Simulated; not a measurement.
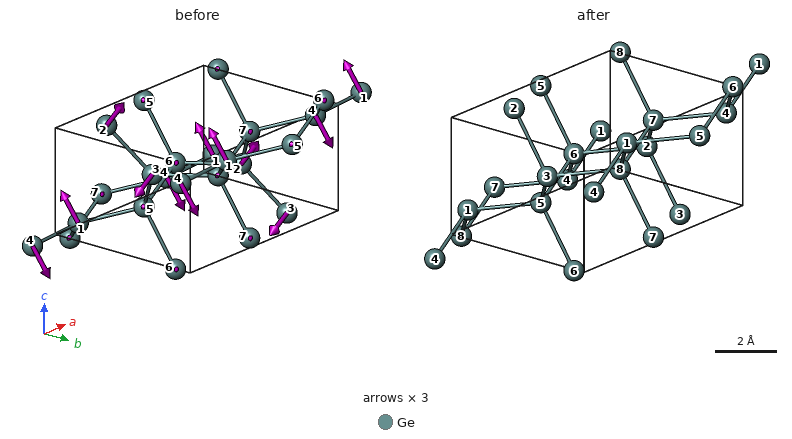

The structure of a crystal of Ge (a generated structure, set up in Pmna) (coarse preliminary run) before (left) and after (right) a relaxation, at one scale. The purple arrows give the displacements (the part carried along by the change of the cell is left out), 3 times their true length.

A ball-and-stick model of the cell of the calculation, seen from a free direction.

Level of theory: DFT PBE, scalar-relativistic, plane waves, PAW.

Input
```yaml
crystal:
  lattice:
    - [7.67991034, 0.0, 0.0]
    - [0.0, 5.749338, 0.0]
    - [0.0, 0.0, 3.74266627]
  atoms:
    - { symbol: Ge, position: [0.0, 0.16972093, 0.16909735] }
    - { symbol: Ge, position: [0.5, 0.83027907, 0.66909735] }
    - { symbol: Ge, position: [0.5, 0.16972093, 0.33090265] }
    - { symbol: Ge, position: [0.0, 0.83027907, 0.83090265] }
    - { symbol: Ge, position: [0.25, 0.38324034, 0.25] }
    - { symbol: Ge, position: [0.25, 0.61675966, 0.75] }
    - { symbol: Ge, position: [0.75, 0.61675966, 0.75] }
    - { symbol: Ge, position: [0.75, 0.38324034, 0.25] }
basis:
  ecutwfc: 420
kpoints:
  mp_grid: { grid: [2, 4, 4] }
hamiltonian:
  xc: pbe
scf:
  occupations: { method: gaussian, width: 0.1 }
  lower_state_search: "off"
output:
  forces: true
  stress: true
  eigenvalues: true
relax:
  adjacent_minimum: "off"
  f_tol: 0.04
  max_steps: 70
  cell: { stress_tol: 0.4 }
```

Launched with:
```bash
dft run input.yaml --threads 1 --pin off --max-ram 2560MiB --backend cpu --events-out ev --progress --plain --runs-dir out
```

Q: Describe what moved and what it gained.

A: The largest moves relative to the cell, 0.42 Å, are those of Ge1, Ge2, Ge3 and Ge4. Ge2 goes along [0 1 2]. The volume changes by +15.9 %, with a 7.680 → 8.230 Å (+7.2 %), b 5.749 → 5.662 Å (−1.5 %), c 3.743 → 4.109 Å (+9.8 %). Some distances before and after: Ge1–Ge4 3.153 → 2.496 Å, Ge1–Ge5 2.299 → 2.496 Å, Ge1–Ge4 (another image) 2.326 → 2.496 Å. New near contacts form: Ge1–Ge4 (3.15 → 2.50 Å), Ge2–Ge3 (3.15 → 2.50 Å). Among the angles between lasting bonds that change: Ge3–Ge2–Ge6 121.3° → 108.8°, Ge2–Ge6–Ge5 101.8° → 108.8°, Ge2–Ge6–Ge5 114.7° → 108.8°. The space group (tolerance 0.01 Å) goes from Pmna (No. 53) to I4_1/amd (No. 141). After 4 accepted moves (6 points after the start) the energy has fallen by 3.771 eV per cell of the calculation. The largest force component goes from 1.3 to 0.0019 eV/Å. The pressure goes from 17.16 to 0.32 GPa. The line search rejected the trial step at point 3 of the run, counted from 0. At 1 point the geometry stayed and the basis and grid were re-selected for the new cell (energy shift of 19.6 meV per cell of the calculation at most each time).

Time and hardware: the PBE cell relaxation behind this (8 atoms in its input) took 1.9 min on one thread of Arm Neoverse V1, with a peak memory of 0.51 GiB. The host was shared with other jobs. The program was a development build.
